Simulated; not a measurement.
A series of calculations on RbLaS2

### Relaxation

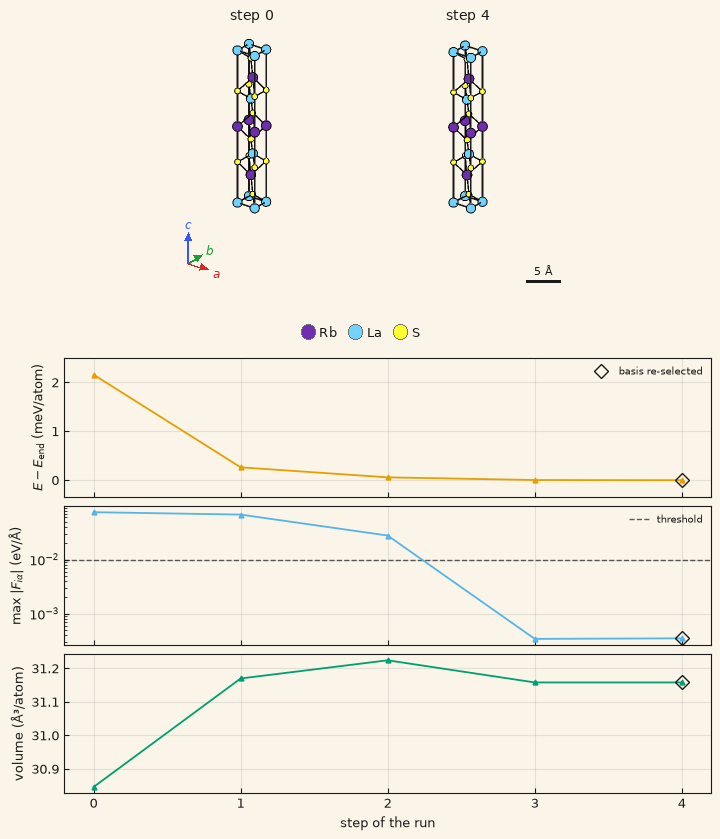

First and last geometry of a relaxation of a crystal of RbLaS₂ (built on the NaFeO2 type), with the history of the run. A ball-and-stick model of the conventional cell (3 times the calculation's cell), seen slightly off an axis. Lengths and directions refer to the drawn axes.

These are results of DFT PBE, scalar-relativistic, plane waves, PAW, not measurements. (plane-wave cutoff 420 eV; k-point mesh 10 × 10 × 10; occupations gaussian; smearing width 0.05 eV; no spin polarisation; cell and atoms relaxed; force threshold 0.01 eV/Å; at most 60 steps)

> Read the history and describe the run.

It converged. The largest moves relative to the cell, 0.019 Å, are those of S atoms. La and Rb stay in place. The drawn cell changes as follows: a = b 4.282 → 4.328 Å (+1.1 %), c 23.316 → 23.049 Å (−1.1 %); the volume changes by +1.0 %. Near-neighbour distances that change, for instance: Rb–S 3.399 → 3.413 Å. The space group stays R-3m (No. 166). After 3 accepted moves (4 points after the start) the energy has fallen by 2.2 meV per atom. Largest force component: 0.075 eV/Å at the start, 0.00035 eV/Å at the end. The pressure goes from 0.33 to −0.01 GPa. At 1 point the geometry stayed and the basis and grid were re-selected for the new cell (energy shift of less than 0.05 meV per atom at most each time).

### A change

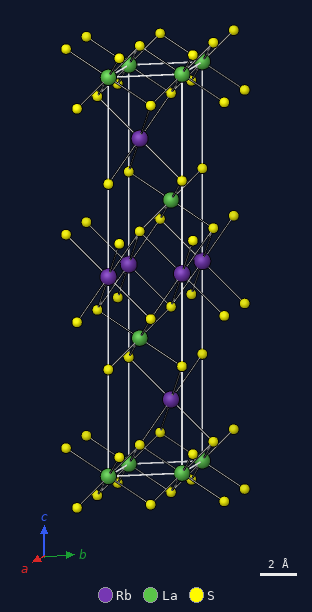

The starting point is solid RbLaS2 (built on the NaFeO2 type). The picture is a ball-and-stick view of the conventional cell (3 times the calculation's cell), seen slightly off an axis. Lengths and directions refer to the drawn axes.

Theory: DFT PBE, scalar-relativistic, plane waves, PAW. Settings: plane-wave cutoff 420 eV; k-point mesh 10 × 10 × 10; occupations gaussian; smearing width 0.05 eV; no spin polarisation.

Now this is done to it. The cell is strained by +2.0 % along [1 2 0] and none across it (volume +2.0 %), the atoms keeping their fractional coordinates. No relaxation follows.

Q: Predict the response.

A: Energy change: +3.2 meV per atom. The pressure goes from 0.0 to −0.9 GPa. The principal stresses (compression positive) are −1.6 GPa roughly along [1 2 0] and −0.5 GPa across it. The largest forces, 0.089 eV/Å, act on 2 S atoms of the calculation's cell. Near-neighbour distances before and after: La–S 2.923 → 2.934 to 2.966 Å, Rb–S 3.413 → 3.422 to 3.449 Å. The space group (tolerance 0.01 Å) goes from R-3m (No. 166) to C2/m (No. 12).

Drawn alike, the variant:

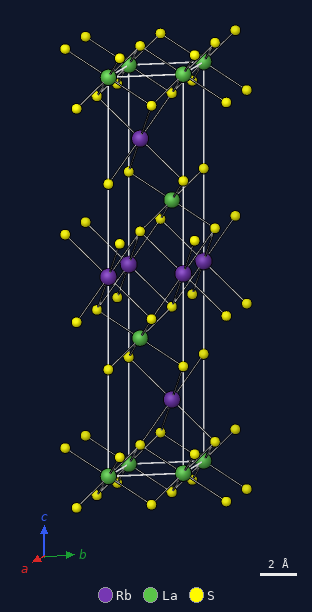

### Distortion

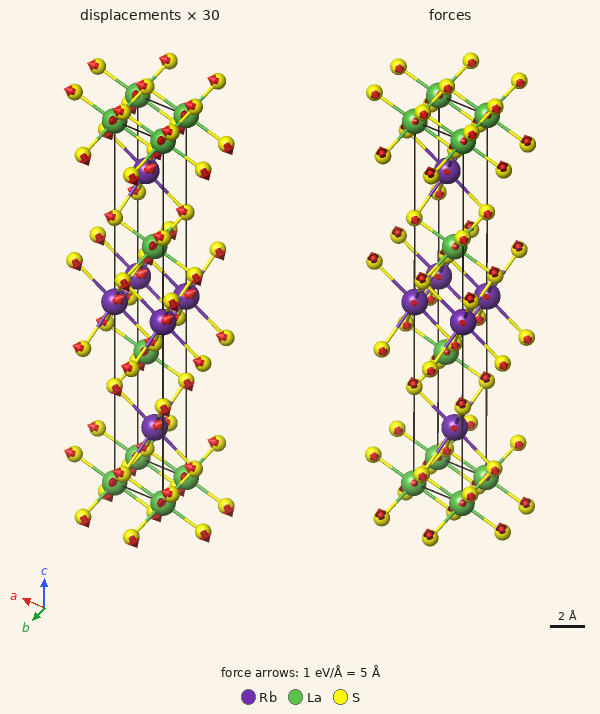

Left: solid RbLaS$_{2}$ (built on the NaFeO2 type), with red arrows for the displacements applied to it (without the part that the change of the cell carries along). Right: the displaced structure with the computed forces. Besides, the cell is strained by +1.4 % in a general direction near [2 3 0], −0.2 % along [3 1 1], −1.8 % in a general direction near [1 −1 0] (volume −0.7 %). A ball-and-stick model of the conventional cell (3 times the calculation's cell), seen from a free direction. Lengths and directions refer to the drawn axes.

The calculation used DFT PBE, scalar-relativistic, plane waves, PAW. (plane-wave cutoff 420 eV; k-point mesh 10 × 10 × 10; occupations gaussian; smearing width 0.05 eV; no spin polarisation)

**Describe the distortion and the response.**

Atoms are displaced by up to 0.03 Å (root mean square over those that move 0.02 Å) relative to the cell: La 0.02 Å roughly along +a, Rb 0.03 Å in a general direction near [−3 −1 1]. No relaxation follows. It costs 4.3 meV per atom. Pressure: 0.0 GPa before, 0.2 GPa after. The principal stresses (compression positive) are 1.5 GPa in a general direction near [3 −3 −1], −0.1 GPa roughly along [3 1 1], −0.8 GPa in a general direction near [2 3 0]. The largest force is 0.14 eV/Å, on an S atom. Among the bonded contacts that change: Rb–S 3.413 → 3.324 to 3.474 Å, La–S 2.923 → 2.869 to 2.960 Å. The space group (tolerance 0.01 Å) goes from R-3m (No. 166) to P1 (No. 1). The forces point mostly back against the displacements (cosine −0.62).

Wall times with 4 atoms in the input: PBE single point (2 runs), 21 to 62 s each; PBE cell relaxation, 50 s. They ran on 2 threads of Arm Neoverse V1. Launch command: `dft run input.yaml --threads 2 --pin off --max-ram 2662MiB --backend cpu --events-out ev --progress --plain --runs-dir out`. Each time covers all that its run computed. The hosts were shared, so the times are rough. The program was a development build.
